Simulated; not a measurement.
## Two runs on WS$_{2}$

System: WS$_{2}$ (3 atoms in the cell).
Method of run A: DFT LDA+U+J, scalar-relativistic, plane waves, PAW, U = 7 eV, J = 0.5 eV on W atom 1 d, spin-polarised.

The structure was built on a prototype by a generator; it need not be a known phase. Text and figures count atoms from 1; the logs count them from 0 in places.

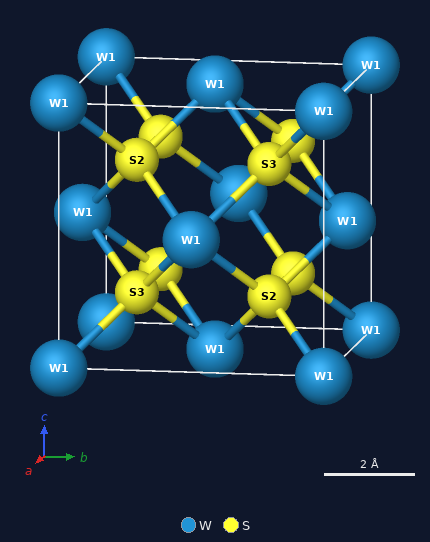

**Figure 1.** The input geometry (ball-and-stick view of the cell 4 times as large as that of the calculation, set on its symmetry axes, seen slightly off an axis; atoms are numbered from 1 in the order of the input). An atom can appear more than once, as a periodic image. Near neighbours in the periodic cell (some may lie outside the picture): W has 8 S at 2.60 Å; S has 4 W at 2.60 Å.

**The input, run A**
```yaml
crystal:
  lattice:
    - [0.0, 3.00793522, 3.00793522]
    - [3.00793522, 0.0, 3.00793522]
    - [3.00793522, 3.00793522, 0.0]
  atoms:
    - { symbol: W, position: [0.0, 0.0, 0.0], spin: 2.0 }
    - { symbol: S, position: [0.25, 0.25, 0.25] }
    - { symbol: S, position: [0.75, 0.75, 0.75] }
basis:
  ecutwfc: 420
  ecutrho_ratio: 4
kpoints:
  mp_grid: { grid: [6, 6, 6] }
hamiltonian:
  xc: lda
  hubbard: { sites: [{ site: 0, l: d, u: 7.0, j: 0.5 }] }
scf:
  occupations: { method: gaussian, width: 0.05 }
  lower_state_search: "off"
  max_iter: 150
output:
  forces: true
  stress: true
  eigenvalues: true
  populations: true
  hubbard: { sites: [{ site: 0, l: d }] }
magnetization:
  spin_polarized: true
```

Launched with:
```bash
dft run input.yaml --threads 2 --pin off --max-ram 3072MiB --backend cpu --events-out ev --progress --plain --runs-dir out
```

Hardware: 2 threads of AMD EPYC (Zen 5), 16 GiB of memory available, shared host.

**Output, shortened to warnings, some set-up lines, iterations and results (run A)**
```
Basis set: ecut = 420 eV, 1067 PW (Γ)
Symmetry: 48 space group operations
k-points: 16 of 216
Initial density: superposition of atomic densities (chi_scale 0.1, normalization cell)
[...]
SCF iter   1: F=—  HF=-11862.589483 eV  |F-HF|=—  |Δ(HF+E_count)|=         —  Δρ=4.16e-2 (↑4.16e-2 ↓4.11e-2)  dr2=2.38e0  dr2_m=4.72e-1  M=2.000 μB ∫|m|=2.643 μB  β_m=1.00  …
SCF iter   2: F=—  HF=-11862.901071 eV  |F-HF|=—  |Δ(HF+E_count)|=   3.12e-1  Δρ=1.57e-2 (↑1.57e-2 ↓1.32e-2)  dr2=2.71e-1  dr2_m=2.62e-2  M=2.017 μB ∫|m|=2.998 μB  β_m=1.00  …
SCF iter   3: F=—  HF=-11863.203194 eV  |F-HF|=—  |Δ(HF+E_count)|=   3.02e-1  Δρ=1.03e-2 (↑1.03e-2 ↓9.40e-3)  dr2=1.62e-1  dr2_m=8.69e-4  M=2.011 μB ∫|m|=3.029 μB  β_m=1.00  …
SCF iter   4: F=—  HF=-11863.328667 eV  |F-HF|=—  |Δ(HF+E_count)|=   1.25e-1  Δρ=4.57e-3 (↑4.57e-3 ↓3.11e-3)  dr2=3.79e-2  dr2_m=1.03e-3  M=2.000 μB ∫|m|=2.968 μB  β_m=0.30  …
SCF iter   5: F=—  HF=-11863.417478 eV  |F-HF|=—  |Δ(HF+E_count)|=   8.88e-2  Δρ=2.58e-3 (↑1.54e-3 ↓2.58e-3)  dr2=1.58e-2  dr2_m=5.96e-4  M=2.001 μB ∫|m|=2.953 μB  β_m=1.00  …
[... 13 lines ...]
SCF iter  19: F=—  HF=-11863.555830 eV  |F-HF|=—  |Δ(HF+E_count)|=   2.25e-3  Δρ=7.18e-4 (↑7.18e-4 ↓6.02e-4)  dr2=1.58e-5  dr2_m=2.17e-4  M=2.000 μB ∫|m|=2.532 μB  β_m=0.54  …
SCF iter  20: F=—  HF=-11863.557174 eV  |F-HF|=—  |Δ(HF+E_count)|=   1.34e-3  Δρ=1.92e-4 (↑1.92e-4 ↓1.85e-4)  dr2=2.01e-7  dr2_m=1.77e-5  M=2.000 μB ∫|m|=2.471 μB  β_m=0.84  …
SCF iter  21: F=—  HF=-11863.557272 eV  |F-HF|=—  |Δ(HF+E_count)|=   9.83e-5  Δρ=8.95e-6 (↑8.95e-6 ↓5.29e-6)  dr2=1.60e-7  dr2_m=7.07e-9  M=2.000 μB ∫|m|=2.449 μB  β_m=0.92  …
SCF iter  22: F=-11863.557272 eV  HF=-11863.557272 eV  |F-HF|=2.82e-10  |Δ(HF+E_count)|=   5.00e-8  Δρ=1.20e-6 (↑1.20e-6 ↓1.14e-6)  dr2=2.44e-9  dr2_m=1.89e-10  M=2.000 μB …
SCF 1 converged in 22 iterations: F = -11863.557272 eV  dr2 = 2.44e-9
SCF converged after 22 iterations
Magnetization: 2.0000 μB (14.0000 up, 12.0000 down)
Absolute magnetization: 2.4491 μB (∫|ρ↑−ρ↓|, with the PAW one-centre terms)
Spin contamination: 0.0483 ħ² per cell (⟨S²⟩ above its minimum at these occupations)
Per-site moments (μB) at R_I (Å): [(1.5336495737474383, 1.074541179301398), (-0.09559625049477236, 1.074541179301398), (-0.09559625049477237, 1.074541179301398)]
Free energy (F): -11863.557272 eV
Harris-Foulkes:  -11863.557272 eV  (|F-HF|=2.82e-10)
Internal energy: -11863.557272 eV  (E = F + TS)
E sigma→0 (E₀):  -11863.557272 eV
Fermi energy:    12.285382 eV
--- Per-component energies (eV) ---
  E_band       = -193.867763
  E_kinetic    = 664.318797
  E_local      = -1252.450181  (includes V_loc(G=0)·N_el)
  E_nonlocal   = 66.158777
  E_hartree    = 443.862119
  E_xc         = -456.765194
  E_vxc        = -413.526164  (∫ρ·V_xc dr)
  E_hubbard    = 4.982490  (on-site DFT+U / exact-exchange correction)
  E_vhub       = -4.681260  (the Hubbard potential's part of the band-sum identity)
  E_paw        = -9447.306110  (= ΣΔE_a)
  E_vpaw       = -141.412520  (= ΣTr[D̂ρ^β])
  E_aug_tail   = -0.000065  (compensation charges beyond the density's cutoff)
  E_ewald      = -1886.947453
  E_core_change = 0.589548  (= ΣΔE_core)
  E_smearing   = -0.000000  (= −TS)
  E_closure    = -0.000000  (closes the sum)
  Σ components = -11863.557272   (vs F -11863.557272, Δ=0.00e0)
--- DFT+U+J on-site energies (Liechtenstein; fll double counting; per corrected site; eV) ---
  site 0 (l=d): U=7.0000  J=0.5000  Tr N=4.5066  E_int=58.274561  E_dc=53.292072  E_U=4.982490
--- Forces (eV/Å), atoms counted from 1 ---
  atom   1  W     -0.00000000    -0.00000000     0.00000000
  atom   2  S     -0.00000000    -0.00000000    -0.00000000
  atom   3  S      0.00000000     0.00000000     0.00000000
  max |Σ_I F_I| component: 3.70e-17 eV/Å
--- Stress (GPa, compression-positive) ---
       -5.311565       0.000000       0.000000
        0.000000      -5.311565      -0.000000
        0.000000      -0.000000      -5.311565
  P = ⅓ Tr σ = -5.3116 GPa (-53.116 kbar)
Occupation matrices written to [file]
--- Löwdin populations: 3 sites ---
  site symbol       q [e]    m [muB]
     0      W     13.1614     2.2578
     1      S      6.3237    -0.1536
     2      S      6.3237    -0.1536
  spilling = 0.007358 (of n_electrons = 26.000000)
--- Occupation matrices: 1 shell (run DFT+U table (all-electron-ortho-atomic); ε = 2.81e-3) ---
  W0 d_5D: site group Oh (m-3m)
  W0 d_5D up     Tr n = 3.3529  λ = 0.470 0.470 0.470 0.972 0.972  [3× xz 0.33 (T2g 1.00) T2g(1.00) | 2× z2 0.50 (Eg 1.00) Eg(1.00)]
[...]
```

For run B the input was changed thus:
```diff
-    - { symbol: W, position: [0.0, 0.0, 0.0], spin: 2.0 }
+    - { symbol: W, position: [0.0, 0.0, 0.0] }
-magnetization:
-  spin_polarized: true
```

Predict how the results change.

With the same functional and potentials, run B lies 782.1 meV per atom higher. The gap of 0.35 eV on the mesh closes. The pressure goes from −5.31 to −12.90 GPa. The SCF takes 13 iterations against 22.

**Output, shortened to warnings, some set-up lines, iterations and results (run B)**
```
Basis set: ecut = 420 eV, 1067 PW (Γ)
Symmetry: 48 space group operations
k-points: 16 of 216
Initial density: superposition of atomic densities (chi_scale 0.1, normalization cell, long waves kept (reshape's long-wave potential 0.00 eV rms))
[...]
SCF iter   1: F=—  HF=-11861.049447 eV  |F-HF|=—  |Δ(HF+E_count)|=         —  Δρ=4.99e-2  dr2=1.82e0  ethr=3.10e-3  ⟨swp⟩=5.8  Hψ=1530  notcnv=0
SCF iter   2: F=—  HF=-11860.860324 eV  |F-HF|=—  |Δ(HF+E_count)|=   1.89e-1  Δρ=2.15e-2  dr2=1.93e-1  ethr=3.10e-3  ⟨swp⟩=2.9  Hψ=564  notcnv=0
SCF iter   3: F=—  HF=-11860.999424 eV  |F-HF|=—  |Δ(HF+E_count)|=   1.39e-1  Δρ=1.05e-2  dr2=4.20e-2  ethr=7.43e-4  ⟨swp⟩=2.2  Hψ=486  notcnv=0
SCF iter   4: F=—  HF=-11861.114647 eV  |F-HF|=—  |Δ(HF+E_count)|=   1.15e-1  Δρ=8.94e-3  dr2=4.38e-2  ethr=1.61e-4  ⟨swp⟩=2.1  Hψ=390  notcnv=0
SCF iter   5: F=—  HF=-11861.194416 eV  |F-HF|=—  |Δ(HF+E_count)|=   7.98e-2  Δρ=6.52e-3  dr2=4.81e-2  ethr=1.61e-4  ⟨swp⟩=3.4  Hψ=653  notcnv=0  defer=1
SCF iter   6: F=—  HF=-11861.200617 eV  |F-HF|=—  |Δ(HF+E_count)|=   6.20e-3  Δρ=4.11e-3  dr2=1.87e-2  ethr=1.61e-4  ⟨swp⟩=1.4  Hψ=287  notcnv=0  defer=1
SCF iter   7: F=—  HF=-11861.203507 eV  |F-HF|=—  |Δ(HF+E_count)|=   2.89e-3  Δρ=1.51e-3  dr2=9.76e-4  ethr=7.18e-5  ⟨swp⟩=1.4  Hψ=294  notcnv=0  defer=1
SCF iter   8: F=—  HF=-11861.207838 eV  |F-HF|=—  |Δ(HF+E_count)|=   4.33e-3  Δρ=2.64e-3  dr2=6.19e-3  ethr=3.75e-6  ⟨swp⟩=2.1  Hψ=469  notcnv=0  defer=1
SCF iter   9: F=—  HF=-11861.210425 eV  |F-HF|=—  |Δ(HF+E_count)|=   2.59e-3  Δρ=1.87e-3  dr2=3.39e-3  ethr=3.75e-6  ⟨swp⟩=2.7  Hψ=510  notcnv=0  defer=1
SCF iter  10: F=—  HF=-11861.210675 eV  |F-HF|=—  |Δ(HF+E_count)|=   2.50e-4  Δρ=7.34e-4  dr2=4.41e-4  ethr=3.75e-6  ⟨swp⟩=2.2  Hψ=530  notcnv=0  defer=1
SCF iter  11: F=—  HF=-11861.210869 eV  |F-HF|=—  |Δ(HF+E_count)|=   1.95e-4  Δρ=6.52e-5  dr2=4.85e-6  ethr=1.70e-6  ⟨swp⟩=2.1  Hψ=408  notcnv=0  defer=1
SCF iter  12: F=—  HF=-11861.210870 eV  |F-HF|=—  |Δ(HF+E_count)|=   3.65e-7  Δρ=5.28e-5  dr2=3.01e-6  ethr=1.86e-8  ⟨swp⟩=1.9  Hψ=305  notcnv=0  defer=1
SCF iter  13: F=-11861.210869 eV  HF=-11861.210869 eV  |F-HF|=1.41e-8  |Δ(HF+E_count)|=   3.45e-7  Δρ=4.00e-6  dr2=1.78e-8  ethr=3.85e-10  ⟨swp⟩=4.2  Hψ=1125  notcnv=0
SCF 1 converged in 13 iterations: F = -11861.210869 eV  dr2 = 1.78e-8
SCF converged after 13 iterations
Free energy (F): -11861.210869 eV
Harris-Foulkes:  -11861.210869 eV  (|F-HF|=1.41e-8)
Internal energy: -11861.201312 eV  (E = F + TS)
E sigma→0 (E₀):  -11861.206091 eV
Entropy (-TS):   -0.009557 eV (-3.186 meV/atom)
Fermi energy:    10.365538 eV
--- Per-component energies (eV) ---
  E_band       = -188.668338
  E_kinetic    = 661.338029
  E_local      = -1253.497977  (includes V_loc(G=0)·N_el)
  E_nonlocal   = 67.006980
  E_hartree    = 446.100343
  E_xc         = -454.958410
  E_vxc        = -411.145724  (∫ρ·V_xc dr)
  E_hubbard    = 6.572790  (on-site DFT+U / exact-exchange correction)
  E_vhub       = -2.923260  (the Hubbard potential's part of the band-sum identity)
  E_paw        = -9447.405096  (= ΣΔE_a)
  E_vpaw       = -141.643441  (= ΣTr[D̂ρ^β])
  E_aug_tail   = -0.000067  (compensation charges beyond the density's cutoff)
  E_ewald      = -1886.947453
  E_core_change = 0.589548  (= ΣΔE_core)
  E_smearing   = -0.009557  (= −TS)
  E_closure    = -0.000000  (closes the sum)
  Σ components = -11861.210869   (vs F -11861.210869, Δ=0.00e0)
--- DFT+U+J on-site energies (Liechtenstein; fll double counting; per corrected site; eV) ---
  site 0 (l=d): U=7.0000  J=0.5000  Tr N=4.9443  E_int=73.009651  E_dc=66.436862  E_U=6.572790
--- Forces (eV/Å), atoms counted from 1 ---
  atom   1  W     -0.00000000     0.00000000     0.00000000
  atom   2  S      0.00000000     0.00000000    -0.00000000
  atom   3  S      0.00000000    -0.00000000    -0.00000000
  max |Σ_I F_I| component: 2.31e-17 eV/Å
--- Stress (GPa, compression-positive) ---
      -12.899941      -0.000000      -0.000000
        0.000000     -12.899941       0.000000
        0.000000       0.000000     -12.899941
  P = ⅓ Tr σ = -12.8999 GPa (-128.999 kbar)
Occupation matrices written to [file]
--- Löwdin populations: 3 sites ---
  site symbol       q [e]
     0      W     13.5998
     1      S      6.1005
     2      S      6.1005
  spilling = 0.007666 (of n_electrons = 26.000000)
--- Occupation matrices: 1 shell (run DFT+U table (all-electron-ortho-atomic); ε = 3.47e-3) ---
  W0 d_5D: site group Oh (m-3m)
  W0 d_5D -      Tr n = 2.4722  λ = 0.316 0.316 0.316 0.762 0.762  [3× xz 0.33 (T2g 1.00) T2g(1.00) | 2× z2 0.50 (Eg 1.00) Eg(1.00)]
  Tr n, λ and their labels are of the run-group-symmetrised matrices; stabiliser: 96 of 96 elements of G0×{1,Θ} (closed), max defect 2.1e-15 at τ = 7.4e-4
```

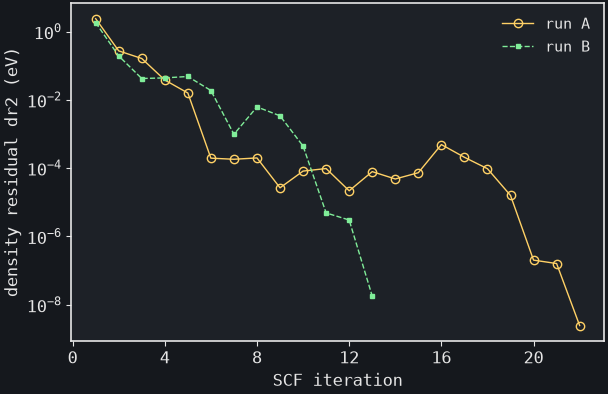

**Figure 2.** Convergence of the two runs: density residual dr2 against the SCF iteration. Run A takes 22 iterations in all, and run B takes 13.

**The two runs side by side**

| quantity | run A | run B |
| --- | --- | --- |
| outcome | converged | converged |
| free energy per atom (eV) | −3954.5191 | −3953.7370 |
| energy per atom, smearing taken to zero (eV) | −3954.5191 | −3953.7354 |
| gap on the mesh (eV) | 0.35 | 0.00 |
| net moment of the cell (μB) | 2.00 | – |
| absolute moment of the cell (μB) | 2.45 | – |
| pressure (GPa) | −5.31 | −12.90 |
| largest force (eV/Å) | 0.000 | 0.000 |
| SCF iterations | 22 | 13 |
| irreducible k-points | 16 | 16 |
| plane waves at Γ | 1067 | 1067 |
| wall time (shared host) | 1.1 s | 0.62 s |

For both runs: Spin–orbit coupling is left out, which matters for W. For run A: The cell is under a tension of 5.3 GPa at this level, so it is not at its volume of zero pressure. For run B: The cell is under a tension of 12.9 GPa at this level, so it is not at its volume of zero pressure.
